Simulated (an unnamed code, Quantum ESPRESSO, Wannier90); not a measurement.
# Ballistic channels from Wannier functions: straight chain of alternating B and N, spacing 1.34 Å, part 4 of 6

How many channels does the wire offer, and does a small Wannier basis get them right? The wire: straight chain of alternating B and N, spacing 1.34 Å.

Quantum ESPRESSO 7.5 and Wannier90 3.1.0; plane-wave DFT, PBE, PseudoDojo norm-conserving pseudopotentials; cross-check by the unnamed code with PAW datasets.

So far. Step 2 (Ground state): The run needed 13 iterations to bring the estimated error under 1e-07 Ry. Step 6 (Wannier functions and transport, with dis_win_max − E_F …): The outer window must hold at least num_wann states at every k: widen it, with enough bands computed to fill it.

## 9. Wannier functions and transport

Level of this step: maximally localised Wannier functions and ballistic conductance; plane-wave DFT, PBE, PseudoDojo norm-conserving pseudopotentials (Wannier90).

After disentangling and localising, transport_mode = bulk builds principal layers from hoppings within dist_cutoff and counts open channels.

Input file wan.win:

```
num_wann = 8
num_bands = 32
num_iter = 200
num_print_cycles = 20
conv_tol = 1e-8
conv_window = 5
guiding_centres = true
dis_num_iter = 1500
dis_conv_tol = 1e-8
dis_win_min = -24.8345
dis_win_max = 16.1655
dis_froz_max = -2.3345
search_shells = 120
fermi_energy = -3.8345

transport = true
transport_mode = bulk
one_dim_axis = z
dist_cutoff = 18.73
dist_cutoff_mode = one_dim
tran_win_min = -4.0
tran_win_max = 2.0
tran_energy_step = 0.02

bands_plot = true
bands_num_points = 96
begin kpoint_path
G 0.0 0.0 0.0 Z 0.0 0.0 0.5
end kpoint_path

begin projections
B:s;p
N:s;p
end projections

begin unit_cell_cart
ang
  8.0000000000 0.0000000000 0.0000000000
  0.0000000000 8.0000000000 0.0000000000
  0.0000000000 0.0000000000 2.6900000000
end unit_cell_cart

begin atoms_frac
  B  0.0000000000 0.0000000000 0.0000000000
  N  0.0000000000 0.0000000000 0.5000000000
end atoms_frac

mp_grid = 1 1 14
begin kpoints
  0.0 0.0 0.0000000000
  0.0 0.0 0.0714285714
  0.0 0.0 0.1428571429
  0.0 0.0 0.2142857143
  0.0 0.0 0.2857142857
  0.0 0.0 0.3571428571
  0.0 0.0 0.4285714286
  0.0 0.0 0.5000000000
  0.0 0.0 0.5714285714
  0.0 0.0 0.6428571429
  0.0 0.0 0.7142857143
  0.0 0.0 0.7857142857
  0.0 0.0 0.8571428571
  0.0 0.0 0.9285714286
end kpoints
```

Command:

```sh
> OMP_NUM_THREADS=1 wannier90.x wan > wan.run.log
```

The log of the run:

```text
[banner, memory and clock lines left out]
+---------------------------------------------------+
             |                                                   |
             |                   WANNIER90                       |
             |                                                   |
             +---------------------------------------------------+
             |                                                   |
             |        Welcome to the Maximally-Localized         |
             |        Generalized Wannier Functions code         |
             |                             |
             |                                                   |
             |                                                   |
             |  Wannier90 Developer Group:                       |
             |    Giovanni Pizzi    (EPFL)                       |
             |    Valerio Vitale    (Cambridge)                  |
             |    David Vanderbilt  (Rutgers University)         |
             |    Nicola Marzari    (EPFL)                       |
             |    Ivo Souza         (Universidad del Pais Vasco) |
             |    Arash A. Mostofi  (Imperial College London)    |
             |    Jonathan R. Yates (University of Oxford)       |
             |                                                   |
             |  For the full list of Wannier90 3.x authors,      |
             |  please check the code documentation and the      |
             |  README on the GitHub page of the code            |
             |                                                   |
             |                                                   |
             |                                                   |
             |  [ref] "Wannier90 as a community code:            |
             |        new features and applications",            |
             |        165902 (2020).                             |
             |            |
             |                                                   |
             |  in any publications arising from the use of      |
             |                                                   |
             |  [ref] "Maximally Localized Generalised Wannier   |
             |         Functions for Composite Energy Bands"     |
             |         N. Marzari and D. Vanderbilt              |
             |         Phys. Rev. B 56 12847 (1997)              |
             |                                                   |
             |  [ref] "Maximally Localized Wannier Functions     |
             |         for Entangled Energy Bands"               |
             |         I. Souza, N. Marzari and D. Vanderbilt    |
             |         Phys. Rev. B 65 035109 (2001)             |
             |                                                   |
             |                                                   |
             | Copyright (c) 1996-2020                           |
             |        The Wannier90 Developer Group and          |
             |        individual contributors                    |
             |                                                   |
             |      Release: 3.1.0        5th March    2020      |
             |                                                   |
             | This program is free software; you can            |
             | redistribute it and/or modify it under the terms  |
             | of the GNU General Public License as published by |
             | the Free Software Foundation; either version 2 of |
             | the License, or (at your option) any later version|
             |                                                   |
             | This program is distributed in the hope that it   |
             | will be useful, but WITHOUT ANY WARRANTY; without |
             | even the implied warranty of MERCHANTABILITY or   |
             | FITNESS FOR A PARTICULAR PURPOSE. See the GNU     |
             | General Public License for more details.          |
             |                                                   |
             | You should have received a copy of the GNU General|
             | Public License along with this program; if not,   |
             | write to the Free Software Foundation, Inc.,      |
             | 675 Mass Ave, Cambridge, MA 02139, USA.           |
             |                                                   |
             +---------------------------------------------------+
             +---------------------------------------------------+

 ******************************************************************************
 * -> Using CODATA 2006 constant values                                       *
 *    (                      *
 * -> Using Bohr value from CODATA                                            *
 ******************************************************************************

 Running in serial (with parallel executable)

                                    ------
                                    SYSTEM
                                    ------

                              Lattice Vectors (Ang)
                    a_1     8.000000   0.000000   0.000000
                    a_2     0.000000   8.000000   0.000000
                    a_3     0.000000   0.000000   2.690000

                   Unit Cell Volume:     172.16000  (Ang^3)

                        Reciprocal-Space Vectors (Ang^-1)
                    b_1     0.785398   0.000000   0.000000
                    b_2     0.000000   0.785398   0.000000
                    b_3     0.000000   0.000000   2.335757

 *----------------------------------------------------------------------------*
 |   Site       Fractional Coordinate          Cartesian Coordinate (Ang)     |
 +----------------------------------------------------------------------------+
 | B    1   0.00000   0.00000   0.00000   |    0.00000   0.00000   0.00000    |
 | N    1   0.00000   0.00000   0.50000   |    0.00000   0.00000   1.34500    |
 *----------------------------------------------------------------------------*
                                ------------
                                K-POINT GRID
                                ------------

             Grid size =  1 x  1 x 14      Total points =   14

 *---------------------------------- MAIN ------------------------------------*
 |  Number of Wannier Functions               :                 8             |
 |  Number of Objective Wannier Functions     :                 8             |
 |  Number of input Bloch states              :                32             |
[...]
O_D=      0.0596475 O_OD=      2.5698547 O_TOT=      8.2614297 <-- SPRD
 Delta: O_D= -0.9289199E-01 O_OD= -0.1176707E+00 O_TOT= -0.2105627E+00 <-- DLTA
 Cycle:     40
[...]
Sum of centres and spreads ( -1.200977, -1.271859,  6.725684 )     7.45547520

     40    -0.129E-01     0.3565315100        7.4554752065       3.94  <-- CONV
        O_D=      0.0036908 O_OD=      1.8198569 O_TOT=      7.4554752 <-- SPRD
 Delta: O_D= -0.2892214E-03 O_OD= -0.1259157E-01 O_TOT= -0.1288080E-01 <-- DLTA
 Cycle:     60
[...]
Sum of centres and spreads ( -1.183527, -1.256383,  6.725102 )     6.93393893

     60    -0.286E-01     0.5912359941        6.9339389415       3.96  <-- CONV
        O_D=      0.0245832 O_OD=      1.2774282 O_TOT=      6.9339389 <-- SPRD
 Delta: O_D=  0.7528382E-02 O_OD= -0.3607980E-01 O_TOT= -0.2855142E-01 <-- DLTA
 Cycle:     80
[...]
Sum of centres and spreads ( -1.186928, -1.261015,  6.725024 )     6.65625698

     80    -0.394E-02     0.1918561735        6.6562569826       3.98  <-- CONV
        O_D=      0.0031470 O_OD=      1.0211825 O_TOT=      6.6562570 <-- SPRD
 Delta: O_D= -0.8905700E-03 O_OD= -0.3045978E-02 O_TOT= -0.3936548E-02 <-- DLTA
 Cycle:    100
[...]
Sum of centres and spreads ( -1.190690, -1.263764,  6.724975 )     6.62669363

    100    -0.513E-03     0.0727780071        6.6266936354       3.99  <-- CONV
        O_D=      0.0024589 O_OD=      0.9923073 O_TOT=      6.6266936 <-- SPRD
 Delta: O_D= -0.6916137E-06 O_OD= -0.5126264E-03 O_TOT= -0.5133180E-03 <-- DLTA

 Writing checkpoint file wan.chk... done

 Cycle:    120
[...]
Sum of centres and spreads ( -1.192137, -1.264763,  6.724947 )     6.62106964

    120    -0.164E-03     0.0431226144        6.6210696432       4.01  <-- CONV
        O_D=      0.0024488 O_OD=      0.9866934 O_TOT=      6.6210696 <-- SPRD
 Delta: O_D=  0.4417244E-05 O_OD= -0.1687203E-03 O_TOT= -0.1643031E-03 <-- DLTA
 Cycle:    140
[...]
Sum of centres and spreads ( -1.192557, -1.265073,  6.724950 )     6.61897819

    140    -0.722E-04     0.0267778632        6.6189782004       4.03  <-- CONV
        O_D=      0.0024206 O_OD=      0.9846301 O_TOT=      6.6189782 <-- SPRD
 Delta: O_D= -0.5878117E-05 O_OD= -0.6632241E-04 O_TOT= -0.7220053E-04 <-- DLTA
 Cycle:    160
[...]
Sum of centres and spreads ( -1.192792, -1.265263,  6.724942 )     6.61802546

    160    -0.306E-04     0.0177440782        6.6180254710       4.04  <-- CONV
        O_D=      0.0024153 O_OD=      0.9836827 O_TOT=      6.6180255 <-- SPRD
 Delta: O_D=  0.6707743E-06 O_OD= -0.3124828E-04 O_TOT= -0.3057751E-04 <-- DLTA
 Cycle:    180
[...]
Sum of centres and spreads ( -1.192952, -1.265394,  6.724930 )     6.61756101

    180    -0.171E-04     0.0136898863        6.6175610172       4.06  <-- CONV
        O_D=      0.0024150 O_OD=      0.9832185 O_TOT=      6.6175610 <-- SPRD
 Delta: O_D= -0.1902669E-06 O_OD= -0.1686235E-04 O_TOT= -0.1705261E-04 <-- DLTA
 Cycle:    200
[...]
Sum of centres and spreads ( -1.193022, -1.265434,  6.724929 )     6.61732330

    200    -0.900E-05     0.0094697349        6.6173233114       4.08  <-- CONV
        O_D=      0.0024139 O_OD=      0.9829819 O_TOT=      6.6173233 <-- SPRD
 Delta: O_D= -0.6215376E-06 O_OD= -0.8383222E-05 O_TOT= -0.9004759E-05 <-- DLTA

 Writing checkpoint file wan.chk... done

 Final State
  WF centre and spread    1  ( -0.377946, -0.391208,  0.000022 )     0.87884263
  WF centre and spread    2  ( -1.280794, -1.355784,  1.344625 )     1.71836327
  WF centre and spread    3  (  0.572652, -0.134825, -0.000024 )     0.85329227
  WF centre and spread    4  ( -0.153664,  0.568237, -0.000011 )     0.85370435
  WF centre and spread    5  ( -0.128580, -0.129565,  0.979312 )     0.54386052
  WF centre and spread    6  ( -0.109408, -0.110107,  1.732889 )     0.54057468
  WF centre and spread    7  (  0.309222, -0.025015,  1.334195 )     0.61643194
  WF centre and spread    8  ( -0.024504,  0.312833,  1.333921 )     0.61225365
  Sum of centres and spreads ( -1.193022, -1.265434,  6.724929 )     6.61732330

         Spreads (Ang^2)       Omega I      =     5.631927487
        ================       Omega D      =     0.002413878
                               Omega OD     =     0.982981946
    Final Spread (Ang^2)       Omega Total  =     6.617323311

 Writing checkpoint file wan.chk... done

 *---------------------------------------------------------------------------*
 |                               PLOTTING                                    |
 *---------------------------------------------------------------------------*

 Translated centres
    translation centre in fractional coordinate:  0.000000  0.000000  0.250000
  WF centre     1  ( -0.377946, -0.391208,  0.000022 )
  WF centre     2  ( -1.280794, -1.355784,  1.344625 )
  WF centre     3  (  0.572652, -0.134825, -0.000024 )
  WF centre     4  ( -0.153664,  0.568237, -0.000011 )
  WF centre     5  ( -0.128580, -0.129565,  0.979312 )
  WF centre     6  ( -0.109408, -0.110107,  1.732889 )
  WF centre     7  (  0.309222, -0.025015,  1.334195 )
  WF centre     8  ( -0.024504,  0.312833,  1.333921 )

 Calculating interpolated band-structure

 *---------------------------------------------------------------------------*
 |                              TRANSPORT                                    |
 *---------------------------------------------------------------------------*

 Calculation of Quantum Conductance and DoS: bulk mode

 Maximum imaginary part of the real-space Hamiltonian:     0.187576

     Maximum real part of the real-space Hamiltonian at each lattice point
            Lattice point R           Max |H_ij(R)|
                  -8                     0.000000
                  -7                     0.000250
                  -6                     0.000844
                  -5                     0.001403
                  -4                     0.005539
                  -3                     0.021189
                  -2                     0.103340
                  -1                     4.168630
                   0                    11.464247
                   1                     4.168630
                   2                     0.103340
                   3                     0.021189
                   4                     0.005539
                   5                     0.001403
                   6                     0.000844
                   7                     0.000250
                   8                     0.000000

 Number of unit cells inside the principal layer:     7
 Number of Wannier Functions inside the principal layer:    56

 Calculating quantum conductance and density of states... done

 All done: wannier90 exiting
[key lines of the parts left out:]
|  Fermi energy (eV)                         :            -3.834             |
```

On 1 MPI rank of Intel Xeon Platinum 8488C (Sapphire Rapids), shared host.

This step gave:

```
lead channels at the Fermi level, one spin                                        : 0
total spread                                                                      : 6.617 Å²
gauge-invariant spread                                                            : 5.632 Å²
largest misfit to plane-wave levels between mesh points, inside the frozen window : 7.67e-4 eV
```

Per spin. Table of quantum conductance of the perfect wire, open channels by energy, zero at the Fermi level:

```csv
energy (eV),"quantum conductance of the perfect wire, open channels"
-4.000,2
-3.500,2
-3.000,2
-2.500,2
-2.000,2
-1.500,2.00
-1.020,2.0e-9
```

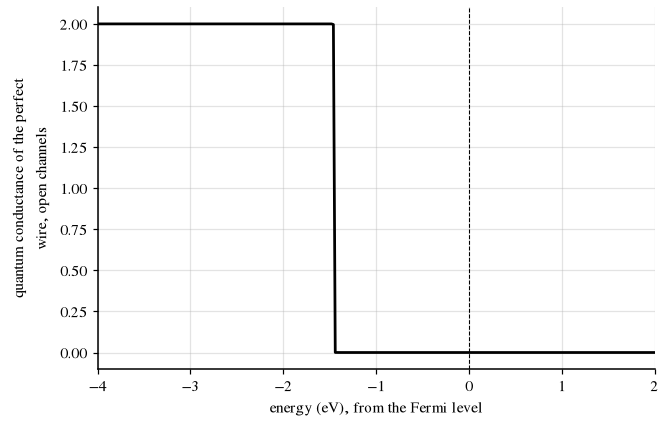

Quantum conductance of the perfect wire, open channels against energy.

Wannier functions:

```csv
no.,x (Å),y (Å),z (Å),spread (Å²)
1,-0.3779,-0.3912,2.20e-5,0.8788
2,-1.281,-1.356,1.345,1.718
3,0.5727,-0.1348,-2.40e-5,0.8533
4,-0.1537,0.5682,-1.10e-5,0.8537
5,-0.1286,-0.1296,0.9793,0.5439
6,-0.1094,-0.1101,1.733,0.5406
7,0.3092,-0.02501,1.334,0.6164
8,-0.0245,0.3128,1.334,0.6123
```

The electronic bands at the labelled points (eV, zero at the Fermi level; v1 is the highest filled band, c1 the lowest empty one):

| point | v4 | v3 | v2 | v1 | c1 | c2 | c3 | c4 |
| --- | --- | --- | --- | --- | --- | --- | --- | --- |
| Γ | -16.35 | -8.01 | -4.56 | -4.56 | 5.70 | 8.52 | 10.00 | 10.56 |
| Z | -15.79 | -9.53 | -1.46 | -1.46 | 2.43 | 2.45 | 10.00 | 11.25 |

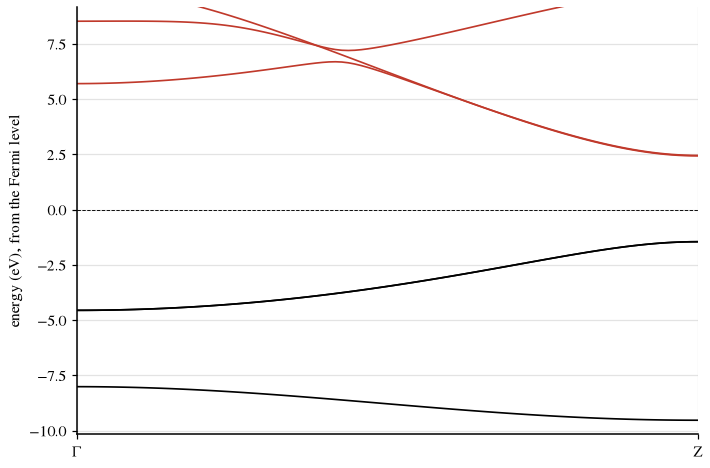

Electronic bands along the path; lines of filled and empty bands in two colours.

Bands and channels are those of the Wannier model: bands that were not projected, and all outside the frozen window, are missing or only approximate.

Disentanglement stopped at its cap on iterations, so these spreads are not final.

At least 1 of the functions sits far from every atom, off the bonds: the outer window has let in states of the vacuum, so the basis is not the atomic one that was projected.

## 10. Neighbour list from wannier90 -pp, with dis_win_max − E_F = 14.0

A sensitivity test on the input.

wan_w.win is the input of step 9 with these lines changed:

```diff
@@ -10,3 +10,3 @@
 dis_win_min = -24.8345
-dis_win_max = 16.1655
+dis_win_max = 10.1655
 dis_froz_max = -2.3345
```

Command:

```sh
> OMP_NUM_THREADS=1 wannier90.x -pp wan_w > wan_w.pp.log
```

## 11. Overlaps and projections

The follow-up step for that run.

Input file wan_w.p2w.in:

```
&inputpp
  prefix = 'nscf'
  outdir = './out'
  seedname = 'wan_w'
  write_mmn = .true.
  write_amn = .true.
  write_unk = .false.
/
```

Command:

```sh
> OMP_NUM_THREADS=1 mpirun -n 4 pw2wannier90.x -in wan_w.p2w.in > wan_w.p2w.out
```

Hardware: 4 MPI ranks.

[end of part 4 of 6]

[Logs are printed without paths, hosts, clocks, repeated set-up lines and the standing remarks that a program may print on its own settings, such as how far it seeks lower states.]

[Hosts, paths, dates, database ids (printed as entryN), source tags and the programs' standing remarks are cut or masked in the printed files.]

[Maps of the electrostatic potential energy from the unnamed code leave out the sawtooth potential of an applied field or a dipole correction, so their vacuum need not be flat; planar profiles and work functions include it.]
